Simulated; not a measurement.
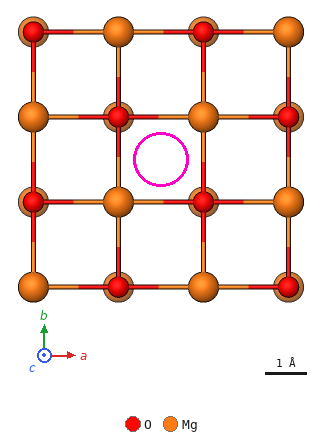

Perfect MgO. A ball-and-stick model of the atoms within 4.6 Å of one point, in a slice 4.2 Å thick across the line of sight, seen along the c axis.

The calculation used DFT, PBEsol, PAW, plane waves. Settings: plane-wave cutoff 420 eV; k-point mesh 1 × 1 × 1; mesh shifted by (0.25, 0.25, 0.25); no spin polarisation. Fermi-Dirac smearing of 0.01 eV. The axes drawn are those of the host's conventional cell.

An extra magnesium atom is put between the host's atoms (an interstitial) at the ringed place, in charge state 0. The supercell has 64 sites, and the atoms are relaxed at the host's cell.

**How do the neighbours respond?**

The Mg atom starts at a place that has, in the undisturbed host, about 4 Mg at 1.82 to 1.83 Å, 4 O at 1.82 to 1.83 Å around it and ends with 4 O at 1.87 to 1.89 Å. Of the host's atoms, a magnesium atom moves furthest from its site, by 0.48 Å.

The relaxed defect, seen from the same direction:

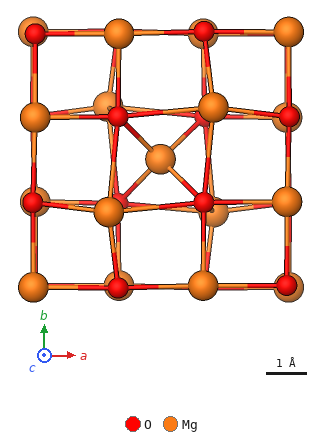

Limits of the set-up: the periodic images lie only 8.4 Å apart, so the values are limited by the cell's size.

The PBEsol relaxation behind this (65 atoms in its input) took 6.8 s on one NVIDIA GB300 GPU, with 8 threads of Arm Neoverse V2. Launch command: `dft run in.yaml --threads 8 --pin off --max-ram 118750MiB --runs-dir r --events-out ev --progress --plain --backend cuda --devices 0,`. The machine was shared, so the time is rough. The program was a development build.
